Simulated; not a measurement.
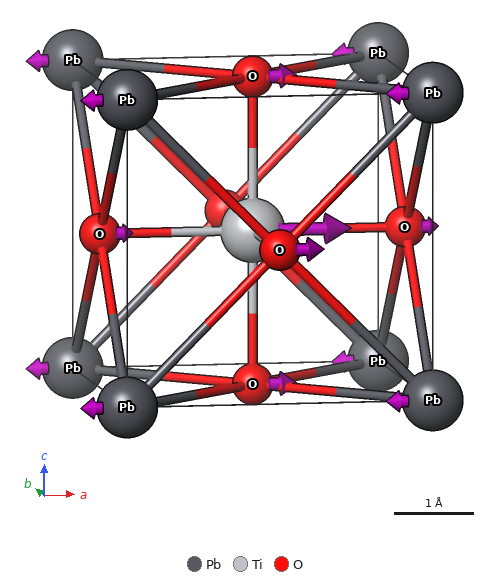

One vibrational mode of solid TiPbO$_{3}$ (a generated structure) at a fixed volume at the zone centre. Displacements are drawn as purple arrows; their common scale and sign are arbitrary. Style: ball-and-stick. Shown: the cell of the calculation, slightly off an axis.

Computed with DFT PBE+D3(BJ), scalar-relativistic, plane waves, PAW. Settings: plane-wave cutoff 420 eV; k-point mesh 8 × 8 × 8; occupations fixed; no spin polarisation.

Frequencies are those without the non-analytic (LO–TO) term.

**Give the symmetry, activity and frequency of this mode.**

This is the T₁u mode (triply degenerate; one member of the set is drawn) at 100 cm⁻¹, optical level 2 of 4, counted from below (1 lower level is imaginary, so the structure is unstable), infrared-active by symmetry. All motion is along a; it stretches the shortest O–Ti bonds (1.97 Å); the kinetic energy is shared as Ti 65 %, Pb 27 %, O 8 %. Its infrared intensity is 6.6 (D/Å)²/amu for the set.

Run time: the PBE+D3(BJ) phonon run behind this took 59 s of wall time on 2 threads of Intel Xeon 6975P-C (Granite Rapids), with a peak memory of 1.4 GiB. The host was shared, so the time is rough. The program was a development build.
